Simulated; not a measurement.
## Electronic structure of PbO in real space

The calculation's input:

```
crystal:
  lattice:
    - [4.1129254848, 0.0, 0.0]
    - [-2.0564627424, 3.6345897487, 0.0]
    - [0.0, 0.0, 5.622289299]
  atoms:
    - { symbol: Pb, position: [0.3369450582, 0.6738901164, -0.0196396259] }
    - { symbol: Pb, position: [0.6630549418, 0.3261098836, 0.4803603741] }
    - { symbol: O, position: [0.3289559982, 0.6579119964, 0.3946396259] }
    - { symbol: O, position: [0.6710440018, 0.3420880036, 0.8946396259] }
kpoints:
  mp_grid: { grid: [6, 6, 4] }
  band_path:
    path:
      - [0.0, 0.0, 0.0]
      - [0.5, 0.0, 0.0]
      - [0.3333333333, 0.3333333333, 0.0]
      - [0.0, 0.0, 0.5]
      - [0.5, 0.0, 0.5]
      - [0.3333333333, 0.3333333333, 0.5]
      - [0.276042, 0.361979, 0.414062]
      - [0.0, -0.5, 0.427083]
    npoints: 1
hamiltonian:
  xc: hse06
scf:
  occupations: { method: fixed }
  n_extra_bands: 5
output:
  forces: true
  stress: true
  eigenvalues: true
  write_density: true
  write_potential: true
  elf: true
  volumetric_format: npy
```

Run with:

```sh
dft run input.yaml --threads 2 --pin off --max-ram 2211MiB --backend cpu --events-out ev --progress --plain --runs-dir out
```

Below, planes, directions and counts refer to the conventional cell (a = 4.11 Å, b = 7.27 Å, c = 5.62 Å, α = 90.00°, β = 90.00°, γ = 90.00°).

Space group Cmc2₁; started from the wurtzite prototype, which need not be the ambient phase; changed on purpose from its base cell (uniaxial x strain -2.0%).

The calculation used DFT, HSE06, plane waves, PAW.

In a PAW calculation such maps are meaningful between the atoms, not at the nuclei.

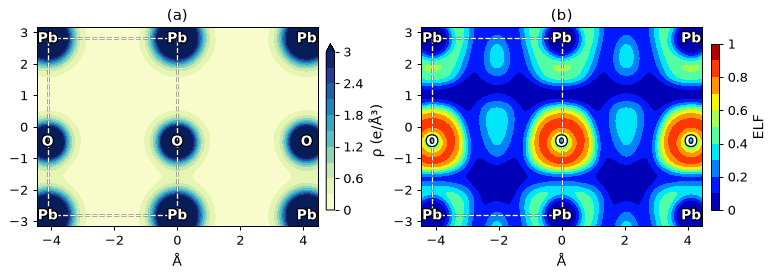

Figure 1. (a) valence pseudo-density; (b) electron localisation function on the (010) plane of the conventional cell.

### Describe what can be read from this map.

The section cuts through Pb and O sites.
Pb–O (2.33 Å): ρ is about 0.45 e/Å³ halfway; the ELF peaks at about 0.80 in the valence shell of O, 0.6 Å from its nucleus, and drops to about 0.15 between the two atoms.
Between the atoms the lowest density in this plane is 0.03 e/Å³.

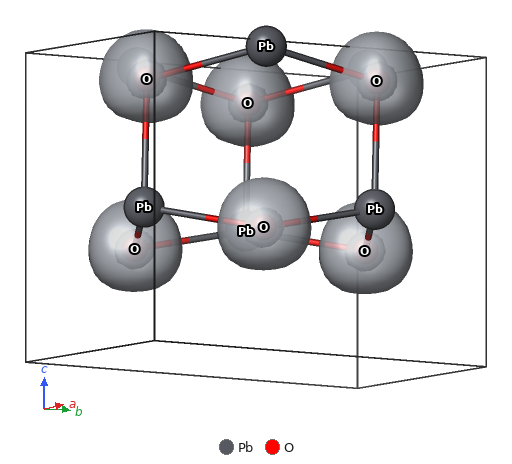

Figure 2. Isosurface of the electron localisation function at 0.7 (grey), seen at an oblique angle. Only the valence region is drawn (cores and ρ < 0.01 e/Å³ removed). Sticks mark near contacts.

### What do the ELF domains correspond to?

The ELF exceeds this value in four regions wrapped around O (the valence shell of each), counted in one cell of 8 atoms. Regions shared between cells count once.


 Pb–O (2.43 Å): the ELF is about 0.15 at the midpoint; no shared electron pair shows on this line.

### Does the calculation give a band gap?

It is gapped, with a Kohn–Sham gap of 2.3 eV at the computed k-points, an upper bound to the gap of this method.

Cost: the HSE06 single point behind this (4 atoms in its input) took 8.5 min (wall time) on 2 threads (processor not recorded). The program was a development build.
